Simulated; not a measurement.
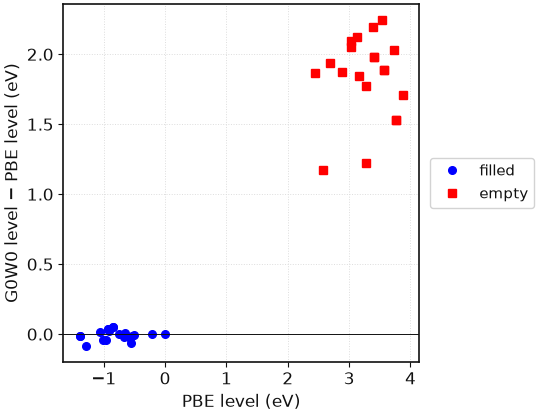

Change of each level from PBE to G0W0 against its PBE energy, both sets counted from their own valence top.

System: CaSe (wurtzite type before relaxing), space group P6_3/mmc, 4 atoms in the cell, relaxed with r2SCAN; a = 5.006 Å, c = 5.876 Å (hexagonal axes). Starting point: PBE, built-in PAW set, no spin polarisation, no spin-orbit coupling, 6×6×2 k mesh, 420 eV cutoff, fixed occupations. Many-body step: G0W0 with empty bands 380, screening cutoff 120 eV and frequency treatment contour deformation.

Q: By how much does the gap open?

A: Over the k points that were corrected, the smallest gap goes from 2.44 eV in PBE (Γ to K) to 3.74 eV in G0W0 (direct at Γ), a change of +1.30 eV (+53 %).

Q: Is the correction a rigid shift of the empty levels?

A: Counted from the valence top, the lowest empty level moves by +1.17 eV at Γ, +1.87 eV at K and +2.02 eV at M; over the 10 points that were corrected the shifts run from +1.17 to +2.12 eV: a spread of 0.95 eV on a mean of 1.78 eV, so one scissor shift doesn't describe this level. Only two empty levels a point were corrected, so a higher one could drop under them. At M two empty levels change order: the one that is lowest in PBE moves by +2.10 eV.

Q: What are the quasiparticle weights at the band edges?

A: The quasiparticle weight (renormalisation factor) lies between 0.75 and 0.81 for the top filled and first empty levels.

| k point | PBE direct gap (eV) | G0W0 direct gap (eV) |
| --- | --- | --- |
| Γ | 2.57 | 3.74 |
| K | 3.00 | 4.92 |
| M | 3.54 | 5.56 |

The k mesh is coarse (spacing up to 0.53 Å⁻¹), so the values aren't converged. Spin-orbit coupling is left out, which matters for Se. The usual form of CaSe is rocksalt. Bands, cutoffs and mesh are finite, so these values aren't at the basis limit.

Run time: the run behind this (4 atoms in its input) took 6.4 min on 2 threads of Arm Neoverse V2, with a peak memory of 0.97 GiB. Command: `dft run input.yaml --threads 2 --pin off --max-ram 2211MiB --backend cpu --events-out ev --progress --plain --runs-dir out`. The host was shared, so the time is rough. The program was a development build.
